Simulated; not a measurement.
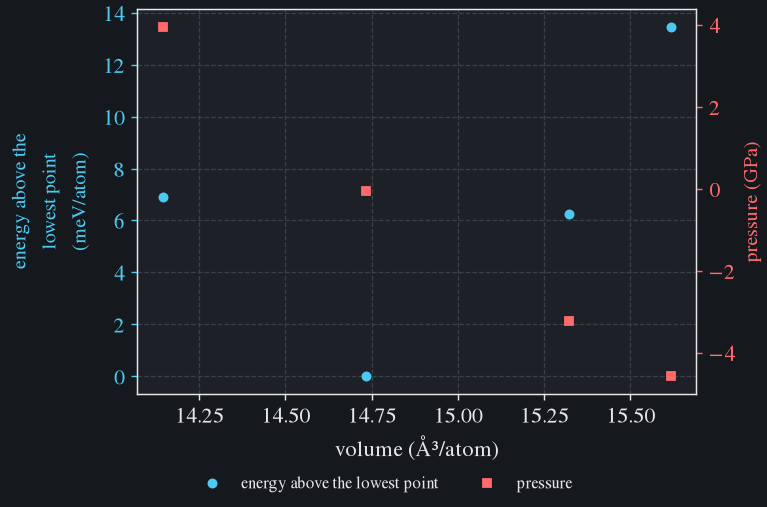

The figure shows the energy above the lowest point and pressure against volume for Br₂O₃, space group Pn-3m (No. 224) (one of a set of cubic test structures, which need not be the stable phase).

How it was computed, with a development build: equation of state of a cubic crystal from periodic Kohn-Sham density functional theory without spin, third-order Birch-Murnaghan fit to the free energies; pressure corrected for the finite basis. Level: PBE.

structure type cubic X2O3; atoms in cell 10; space group number 224; lattice centring simple cubic; k mesh 21×21×21; occupation method Fermi–Dirac; occupation width 0.06123 eV; wave cutoff 420 eV; datasets soft-1 PAW; density tolerance 1.5e−07 eV; bands 42; density cutoff ratio 4; search for lower states default.

The points at volume 14.44 Å³/atom and 15.03 Å³/atom are left out of the plot. What values does the calculation give there?

```tsv
volume (Å³/atom)	energy above the lowest point (meV/atom)	pressure (GPa)
14.44	1.6	1.838
15.03	1.7	-1.731
```

Note: cubic model structure, not the ambient form.
